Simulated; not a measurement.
# Si/GaP/NiSi2: a contact from a semiconductor to a metal, part 2 of 5

Aim: where the metal's Fermi level sits in the semiconductor's gap in Si/GaP/NiSi2, and what the stack passes. The semiconductor is Si diamond(111), undoped, with its far face capped by hydrogen, and the metal is NiSi2 fluorite(111), with GaP zinc blende(111) between them (whole bilayers). After relaxation the nearest pair at the metal is Si–Ga at 2.44 Å, along the normal. The common net has a side of 3.868 Å, which strains the semiconductor by +0.0 %, the layer between by -0.7 % and the metal by +0.7 %, against typed lattice constants near PBE's. The first steps treat the bulk crystals alone.

PBE DFT, plane waves, PAW files (the session's first sound run).

So far. Step 2 (The strained electrode, 6 atoms, electrode Si …): Little changed from the start: no atom moved by 0.005 Å and no cell edge by 0.1 %.

**4. Relaxation**

System of this step: Si/GaP/NiSi2. The cell holds 18 atoms: 9 Si, 3 P, 3 Ga, 2 Ni and 1 H. Its edges and angles: a = 3.868 Å, b = 3.868 Å, c = 38.808 Å, α = 90.0°, β = 90.0°, γ = 120.0°. Vacuum lies along c.

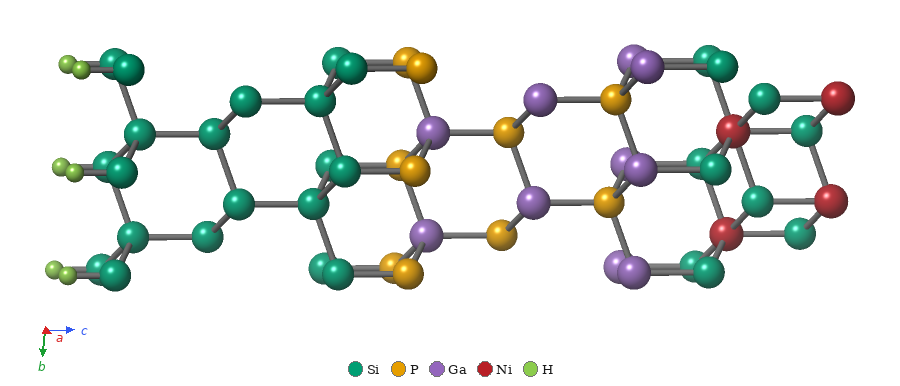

The cell of this step (silicon teal, phosphorus orange, gallium purple, nickel red, hydrogen green). 1×2×1 cells are drawn. Some periodic images of atoms are drawn too.

The bonds at the contact set its dipole, and with it the barrier heights, so the interface is relaxed first in a short slab. The dipole correction removes the field between the unlike outer faces.

input.yaml

```yaml
crystal:
  lattice:
    - [3.868, 0.0, 0.0]
    - [-1.934, 3.3497862618, 0.0]
    - [0.0, 0.0, 38.8079553797]
  atoms:
    - { symbol: Si, position: [0.0, 0.0, 0.2061433003] }
    - { symbol: Si, position: [0.33333333, 0.66666667, 0.2264872863] }
    - { symbol: Si, position: [0.33333333, 0.66666667, 0.2875192445] }
    - { symbol: Si, position: [0.66666667, 0.33333333, 0.3078632305] }
    - { symbol: Si, position: [0.66666667, 0.33333333, 0.3688951887] }
    - { symbol: Si, position: [0.0, 0.0, 0.3892391747] }
    - { symbol: P, position: [0.0, 0.0, 0.4467016197] }
    - { symbol: Ga, position: [0.33333333, 0.66666667, 0.4672985166] }
    - { symbol: P, position: [0.33333333, 0.66666667, 0.5290892074] }
    - { symbol: Ga, position: [0.66666667, 0.33333333, 0.5496861043] }
    - { symbol: P, position: [0.66666667, 0.33333333, 0.6114767952] }
    - { symbol: Ga, position: [0.0, 0.0, 0.6320736921] }
    - { symbol: Si, position: [0.0, 0.0, 0.6934013239] }
    - { symbol: Ni, position: [0.33333333, 0.66666667, 0.7134923991] }
    - { symbol: Si, position: [0.66666667, 0.33333333, 0.7335834742] }
    - { symbol: Si, position: [0.33333333, 0.66666667, 0.7737656245] }
    - { symbol: Ni, position: [0.66666667, 0.33333333, 0.7938566997] }
    - { symbol: H, position: [0.0, 0.0, 0.1674914315] }
kpoints:
  mp_grid: { grid: [8, 8, 1] }
scf:
  occupations: { method: fermi_dirac, width: 0.1 }
  max_iter: 150
hamiltonian:
  xc: pbe
efield:
  axis: 3
  dipole_correction: true
relax:
  f_tol: 0.04
  max_steps: 60
output:
  forces: true
```

Command:

```
$ dft run input.yaml --threads 8 --pin off --max-ram 24576MiB --backend cpu --events-out ev --progress --plain --runs-dir out
```

Numbers of over 12 decimals in the logs are rounded to 6 here.

The log of the run:

```text
[...]
Crystal: 18 atoms, lattice volume = 502.834 Å³
Basis set: ecut = 420 eV, 9921 PW (Γ), exchange–correlation on 54×54×540 points (8 copies of the dense FFT grid, shifted against one another)
Bands: 82, of which v1, the nominal top of the filled ones, is band 64 counted from 1 (63 counted from 0)
Symmetry: 6 space group operations
[...]
k-points: 10 of 64 (time reversal used)
[...]
SCF iter   1: F=—  HF=-31035.959459 eV  |F-HF|=—  |Δ(HF+E_count)|=         —  Δρ=5.68e-3  dr2=1.76e0  ethr=1.77e-3  p=-0.014 e·Å  D=-4.87e-3 V/Å  ΔV_dip=0.19 eV  dr2_dipole=6.75e-1  V_vac-E_F(+/−)=4.11/3.93 eV  ⟨swp⟩=9.7  Hψ=4368  notcnv=0  defer=5
efield: sawtooth ramp at fractional position 0.9307 (placed from the atoms, in the widest stretch of the axis that holds none; the zero of the levels goes with the place), width 0.1000; the density the first Hamiltonian is built on has a dipole p = -0.014 e·Å; the dipole correction subtracts the counter field D = -4.87e-3 V/Å, which shifts the + side's vacuum level by +0.19 eV against the − side's; the planar-averaged density in the ramp window peaks in size at 5.5e-5 e/Å³
[...]
SCF iter   2: F=—  HF=-31039.917713 eV  |F-HF|=—  |Δ(HF+E_count)|=    3.96e0  Δρ=5.13e-2  dr2=5.32e2  ethr=1.39e-3  p=-0.046 e·Å  D=-1.64e-2 V/Å  ΔV_dip=0.64 eV  dr2_dipole=4.18e2  V_vac-E_F(+/−)=5.34/4.71 eV  ⟨swp⟩=6.5  Hψ=1682  notcnv=0  defer=27  recentre
[...]
SCF iter  12: F=-31035.865999 eV  HF=-31035.866004 eV  |F-HF|=4.16e-6  |Δ(HF+E_count)|=   7.61e-6  Δρ=3.06e-5  dr2=8.16e-6  ethr=3.15e-8  p=-0.042 e·Å  D=-1.52e-2 V/Å  ΔV_dip=0.59 eV  dr2_dipole=7.32e-8  V_vac-E_F(+/−)=4.45/3.86 eV  ⟨swp⟩=4.0  Hψ=2780  notcnv=0
WARN: efield: at this solve's end the planar-averaged density reaches 1.45e-5 e/Å³ inside the ramp window [0.9049, 0.0564] (bound 1e-5 e/Å³); the window's nearer edge stands 4.31 Å from this solve's nearest atom along the axis. Its work functions, free energy, forces, stress, dipole, levels and responses can be off, and this figure does not tell by how much. A short vacuum, a low `basis.ecutwfc` or `basis.ecutrho_ratio` and negative occupations (`scf.occupations.method`) can put density there. See the manual's quickstart, § The vacuum guard
SCF 1 converged in 12 iterations: F = -31035.865999 eV  dr2 = 8.16e-6
[...]
relax step   1: F+E_penalty+E_count = -31035.86599941 eV  Δ(F+E_penalty+E_count) = +0.000e0 eV  max|allowed force component| = 1.130e0 eV/Å  Δτ_max = 0.0000 Å  (12 SCF iters, dr2 threshold 4.00e-5 eV, accepted)
[...]
SCF iter   1: F=—  HF=-31036.052475 eV  |F-HF|=—  |Δ(HF+E_count)|=         —  Δρ=5.03e-3  dr2=2.30e-1  ethr=1.75e-4  p=-0.042 e·Å  D=-1.52e-2 V/Å  ΔV_dip=0.59 eV  dr2_dipole=4.83e-2  V_vac-E_F(+/−)=4.44/3.85 eV  ⟨swp⟩=1.9  Hψ=3154  notcnv=0  defer=18
efield: sawtooth ramp at fractional position 0.9307 (handed on by an earlier solve), width 0.1000; the density the first Hamiltonian is built on has a dipole p = -0.042 e·Å; the dipole correction subtracts the counter field D = -1.52e-2 V/Å, which shifts the + side's vacuum level by +0.59 eV against the − side's; the planar-averaged density in the ramp window peaks in size at 2.0e-5 e/Å³
[...]
SCF iter   2: F=—  HF=-31036.047435 eV  |F-HF|=—  |Δ(HF+E_count)|=   5.04e-3  Δρ=4.31e-3  dr2=1.09e-1  ethr=1.75e-4  p=-0.049 e·Å  D=-1.77e-2 V/Å  ΔV_dip=0.69 eV  dr2_dipole=1.08e-5  V_vac-E_F(+/−)=4.47/3.79 eV  ⟨swp⟩=2.9  Hψ=1315  notcnv=0  defer=18
[...]
SCF iter   8: F=-31036.031983 eV  HF=-31036.032007 eV  |F-HF|=2.40e-5  |Δ(HF+E_count)|=   3.35e-6  Δρ=3.90e-5  dr2=1.98e-5  ethr=6.28e-8  p=-0.044 e·Å  D=-1.57e-2 V/Å  ΔV_dip=0.61 eV  dr2_dipole=7.16e-6  V_vac-E_F(+/−)=4.54/3.93 eV  ⟨swp⟩=3.3  Hψ=2637  notcnv=0
[...]
SCF 2 converged in 8 iterations: F = -31036.031983 eV  dr2 = 1.98e-5
relax step   2: F+E_penalty+E_count = -31036.03198295 eV  Δ(F+E_penalty+E_count) = -1.660e-1 eV  max|allowed force component| = 6.080e-1 eV/Å  Δτ_max = 0.0688 Å  (8 SCF iters, dr2 threshold 7.98e-5 eV, accepted)
SCF iter   1: F=—  HF=-31036.106695 eV  |F-HF|=—  |Δ(HF+E_count)|=         —  Δρ=5.34e-3  dr2=1.45e-1  ethr=1.42e-3  p=-0.044 e·Å  D=-1.57e-2 V/Å  ΔV_dip=0.61 eV  dr2_dipole=6.18e-4  V_vac-E_F(+/−)=4.51/3.90 eV  ⟨swp⟩=4.0  Hψ=2035  notcnv=0  defer=15
[...]
SCF iter   8: F=-31036.086676 eV  HF=-31036.086697 eV  |F-HF|=2.03e-5  |Δ(HF+E_count)|=   1.51e-5  Δρ=4.45e-5  dr2=2.15e-5  ethr=1.82e-8  p=-0.054 e·Å  D=-1.94e-2 V/Å  ΔV_dip=0.75 eV  dr2_dipole=7.30e-6  V_vac-E_F(+/−)=4.66/3.91 eV  ⟨swp⟩=3.0  Hψ=2759  notcnv=0
SCF 3 converged in 8 iterations: F = -31036.086676 eV  dr2 = 2.15e-5
relax step   3: F+E_penalty+E_count = -31036.08667641 eV  Δ(F+E_penalty+E_count) = -5.469e-2 eV  max|allowed force component| = 1.391e-1 eV/Å  Δτ_max = 0.0923 Å  (8 SCF iters, dr2 threshold 2.31e-5 eV, accepted)
[...]
relax step   4: F+E_penalty+E_count = -31036.06878856 eV  Δ(F+E_penalty+E_count) = +1.789e-2 eV  max|allowed force component| = 2.907e-1 eV/Å  Δτ_max = 0.1029 Å  (10 SCF iters, rejected (line search))
SCF iter   1: F=—  HF=-31036.098238 eV  |F-HF|=—  |Δ(HF+E_count)|=         —  Δρ=3.18e-3  dr2=9.15e-2  ethr=9.41e-4  p=-0.051 e·Å  D=-1.85e-2 V/Å  ΔV_dip=0.72 eV  dr2_dipole=4.20e-2  V_vac-E_F(+/−)=4.69/3.97 eV  ⟨swp⟩=4.4  Hψ=1789  notcnv=0  defer=30
[...]
SCF iter  10: F=-31036.089922 eV  HF=-31036.089922 eV  |F-HF|=3.23e-8  |Δ(HF+E_count)|=   9.90e-8  Δρ=1.92e-6  dr2=2.11e-8  ethr=7.87e-11  p=-0.055 e·Å  D=-1.97e-2 V/Å  ΔV_dip=0.76 eV  dr2_dipole=4.20e-9  V_vac-E_F(+/−)=4.68/3.92 eV  ⟨swp⟩=4.6  Hψ=2703  notcnv=0
SCF 5 converged in 10 iterations: F = -31036.089922 eV  dr2 = 2.11e-8
relax step   5: F+E_penalty+E_count = -31036.08992183 eV  Δ(F+E_penalty+E_count) = -3.245e-3 eV  max|allowed force component| = 9.751e-3 eV/Å  Δτ_max = 0.0230 Å  (10 SCF iters, accepted)
SCF converged after 10 iterations
Free energy (F): -31036.089922 eV
[...]
Internal energy: -31035.960552 eV  (E = F + TS)
E sigma→0 (E₀):  -31036.025237 eV
Entropy (-TS):   -0.129370 eV (-7.187 meV/atom)
Fermi energy:    3.630241 eV
Dipole field:    D = -0.019766 V/Å  (p = -0.054927 e·Å, saw-weighted, corrected)
Work function:   Φ+ = 4.6835 eV   Φ− = 3.9164 eV
Levels:          The Fermi level and band energies are counted from a zero that moves with the ramp; work functions are not
[...]
--- Forces (eV/Å), atoms counted from 1 ---
  atom   1  Si    -0.00000000    -0.00000000     0.00031566
  atom   2  Si     0.00000000     0.00000000     0.00107740
  atom   3  Si     0.00000000    -0.00000000    -0.00031615
  atom   4  Si     0.00000000     0.00000000     0.00150671
  atom   5  Si     0.00000000    -0.00000000     0.00054947
  atom   6  Si     0.00000000     0.00000000    -0.00294972
  atom   7  P      0.00000000    -0.00000000     0.00237313
  atom   8  Ga     0.00000000     0.00000000    -0.00154456
  atom   9  P      0.00000000    -0.00000000    -0.00102279
  atom  10  Ga     0.00000000     0.00000000    -0.00062421
  atom  11  P      0.00000000    -0.00000000    -0.00478021
  atom  12  Ga     0.00000000     0.00000000     0.00658742
  atom  13  Si     0.00000000     0.00000000     0.00643848
  atom  14  Ni     0.00000000    -0.00000000     0.00698879
  atom  15  Si     0.00000000     0.00000000    -0.00503195
  atom  16  Si     0.00000000    -0.00000000    -0.00975437
  atom  17  Ni     0.00000000    -0.00000000    -0.00044304
  atom  18  H      0.00000000     0.00000000     0.00057227
  max |Σ_I F_I| component: 5.77e-5 eV/Å
--- Relaxed structure (5 steps of the walk, 4 accepted, 0 SCFs on fresh bases) ---
  F+E_penalty+E_count = -31036.08992183 eV   max|allowed force component| = 9.751e-3 eV/Å
  atoms:
    - { symbol: Si, position: [5.916863861952123e-19, 0, 0.206940] }
    - { symbol: Si, position: [0.333333, 0.666667, 0.226434] }
    - { symbol: Si, position: [0.333333, 0.666667, 0.287350] }
    - { symbol: Si, position: [0.666667, 0.333333, 0.307262] }
    - { symbol: Si, position: [0.666667, 0.333333, 0.368207] }
    - { symbol: Si, position: [-1.0675912883361933e-18, 0, 0.387802] }
    - { symbol: P, position: [0, 0, 0.446596] }
    - { symbol: Ga, position: [0.333333, 0.666667, 0.468062] }
    - { symbol: P, position: [0.333333, 0.666667, 0.528651] }
    - { symbol: Ga, position: [0.666667, 0.333333, 0.550152] }
    - { symbol: P, position: [0.666667, 0.333333, 0.610850] }
    - { symbol: Ga, position: [1.5207725137825472e-19, 0, 0.632278] }
    - { symbol: Si, position: [1.3070655355083148e-18, 0, 0.695161] }
    - { symbol: Ni, position: [0.333333, 0.666667, 0.716139] }
    - { symbol: Si, position: [0.666667, 0.333333, 0.731635] }
    - { symbol: Si, position: [0.333333, 0.666667, 0.776619] }
    - { symbol: Ni, position: [0.666667, 0.333333, 0.789765] }
    - { symbol: H, position: [4.973145325278118e-19, 0, 0.168161] }
```

Wall time 30 s (8 threads of Arm Neoverse V2, shared host); peak memory 1.9 GiB.

The steps of the relaxation:

```
step  energy less that of the first step (eV)  largest force component (eV/Å)
   1                                   0.0000                          1.1297
   2                                  -0.1660                          0.6080
   3                                  -0.2207                          0.1391
   4                                  -0.2028                          0.2907
   5                                  -0.2239                          0.0098
```

Relaxation step 4 was tried and not accepted.

Forces are held to the 6 operations that the run works with; a distortion that breaks them can't arise in this run.

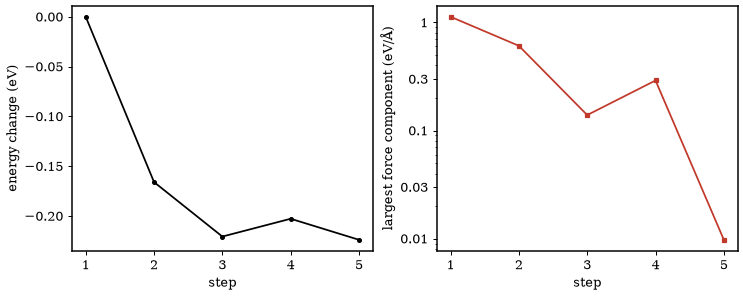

Energy and largest force along the relaxation.

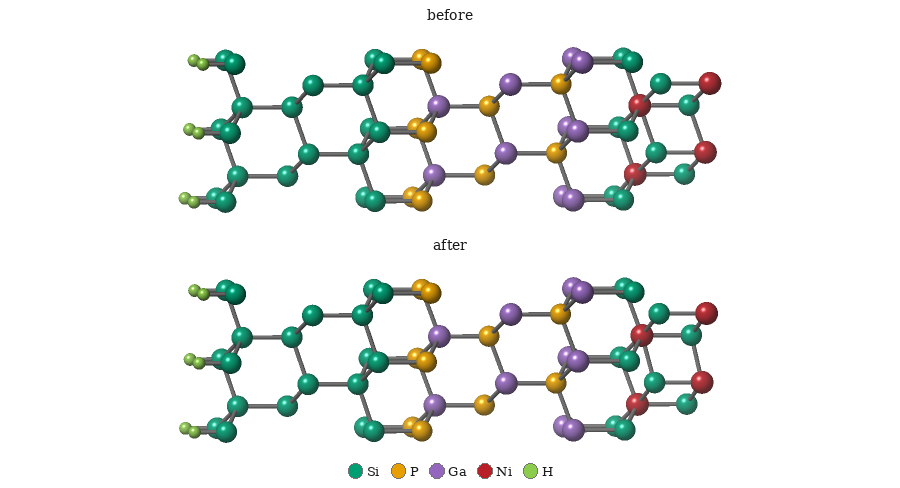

Before and after, at one scale.

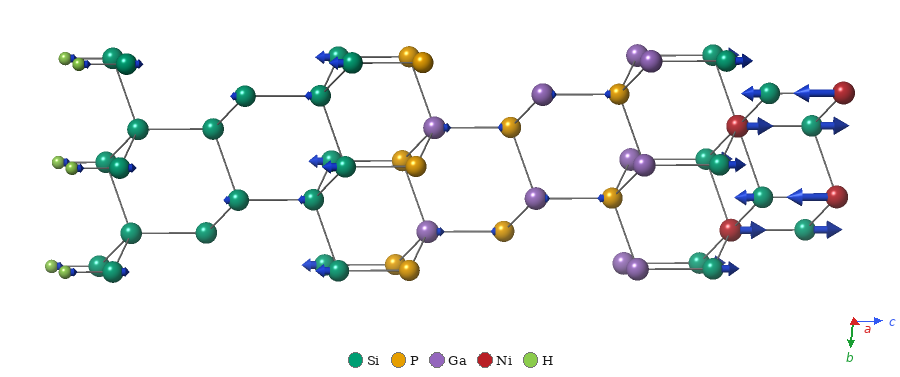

Displacements in the relaxation, exaggerated; the longest in the cell stands for 0.16 Å. 1×2×1 cells are drawn. Some periodic images of atoms are drawn too.

The atoms that moved most (Å):

```
atom     dx     dy      dz  length
Ni17  0.000  0.000  -0.159   0.159
Si16  0.000  0.000   0.111   0.111
Ni14  0.000  0.000   0.103   0.103
Si15  0.000  0.000  -0.076   0.076
Si13  0.000  0.000   0.068   0.068
 Si6  0.000  0.000  -0.056   0.056
 Si1  0.000  0.000   0.031   0.031
 Ga8  0.000  0.000   0.030   0.030
```

This step gave:

| Item | Value |
| --- | --- |
| free energy | -31036.0899 eV |
| Fermi energy | 3.630 eV |

The largest force component on a free atom ends at 0.0098 eV/Å. At one or more of this run's solves the program warned of density in the dipole ramp over its bound, where dipole, forces and levels can be off.

(Continued in part 3 of 5.)

[Logs are printed without paths, hosts, clocks, repeated set-up lines and the standing remarks that a program may print on its own settings, such as how far it seeks lower states.]

[Hosts, paths, dates, database ids (printed as entryN), source tags and the programs' standing remarks are cut or masked in the printed files.]
